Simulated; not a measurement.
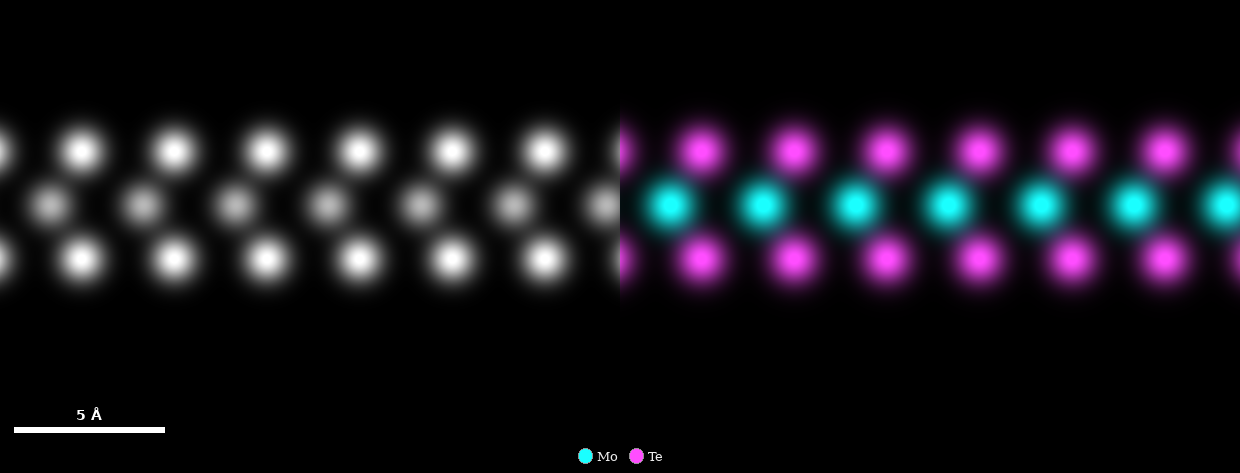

Cross-section of a slab of composition Te2Mo, seen along a direction in its plane, the normal pointing up. Simulation: incoherent imaging, intensity Z^1.7 per atom, probe width 1.20 Å, thin sample. Model: a calculation's starting geometry. The right panel is a simulated map of the elements in the same area (atoms counted along the beam, one colour per element).

Q: How many atomic planes does the slab have, and what do they hold from top to bottom?

A: 3 planes (atoms within 0.35 Å in height count as one plane):

```csv
plane,content,depth below the top plane (Å)
1,Te,0.0
2,Mo,1.8
3,Te,3.6
```

Q: How thick is it, and how does it end on either side?

A: The outermost planes are 3.6 Å apart. The upper face ends in Te and the lower in Te, so the sequence of planes is the same from both sides.

Time and hardware: the PBE single point behind this (3 atoms in its input) took 3.1 s (wall time) on 4 threads of Arm Neoverse N1, with a peak memory of 0.58 GiB. The host was shared, and the program was a development build.
